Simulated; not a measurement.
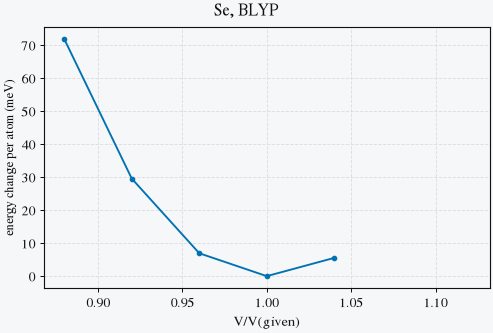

The figure shows the energy change per atom against V/V(given) for Se, space group Im-3m (No. 229).

Cell as given: a = 3.089 Å, b = 3.089 Å, c = 3.089 Å, α = 109.47°, β = 109.47°, γ = 109.47°; 1 atom.

Computed with an electronic-structure code: plane-wave DFT, scalar-relativistic PAW made under PBE with cores redone for the functional, no dispersion; the given relaxed cell is scaled uniformly, energy at zero smearing counts from the unscaled cell, pressure at the given Fermi-Dirac smearing is positive in compression. Level: BLYP, no spin polarisation.

- wave cutoff: 420 eV
- smearing width: 0.1 eV
- k mesh: 14×14×14

V(given) is 22.69 Å³/atom.

The points at V/V(given) 1.08 and 1.12 are left out of the plot. What values does the calculation give there?

```
V/V(given)  energy change per atom (meV)
      1.08                         21.01
      1.12                         44.33
```

Timing: 7 timed runs behind this (BLYP equation of state) took 0.85 to 1.2 s of wall time each (median 0.9 s), on 2 threads of Arm Neoverse V2. The hosts were shared with other jobs. The program was a development build.
